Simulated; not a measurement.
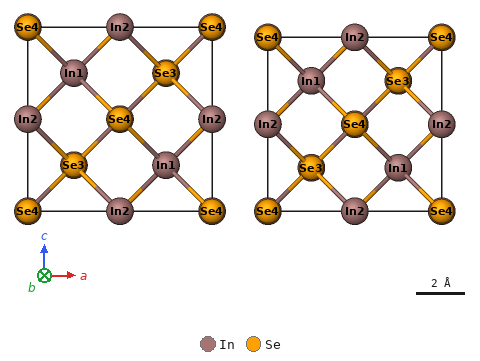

Two geometries of solid InSe (a generated structure, set up in Fd-3m) (coarse preliminary run), drawn at one scale. One is the start of a relaxation, the other its converged end. The picture is a ball-and-stick view of the conventional cell (4 times the calculation's cell), seen along the b axis. Lengths and directions refer to the drawn axes.

Theory: DFT PBE, scalar-relativistic, plane waves, PAW. (plane-wave cutoff 420 eV; k-point mesh 4 × 4 × 4; occupations gaussian; smearing width 0.1 eV; no spin polarisation; cell and atoms relaxed; force threshold 0.04 eV/Å; at most 70 steps)

Question: Which geometry has the lower energy?

Answer: The right one is the relaxed one. The atoms keep their places relative to the cell (all moves are under 0.005 Å). The drawn cell changes as follows: a = b = c 7.835 → 7.397 Å (−5.6 %); the volume changes by −15.9 %. Near-neighbour distances that change, for instance: In1–Se4 3.393 → 3.203 Å. The space group stays Fd-3m (No. 227). The energy falls by 82.2 meV per atom in 3 accepted moves (4 points after the start). All forces vanish by symmetry, so only the cell relaxes. Pressure: −4.56 GPa at the start and −0.08 GPa at the end. The SCF was repeated once at an unchanged geometry on a basis and grid sized afresh for the cell, which shifted the energy by 0.6 meV per atom at most. Cost: 9.8 s on 1 thread of Intel(R) Xeon(R) Platinum 8375C CPU @ 2.90GHz (Ice Lake), with other jobs on the host, peak memory 0.45 GiB.
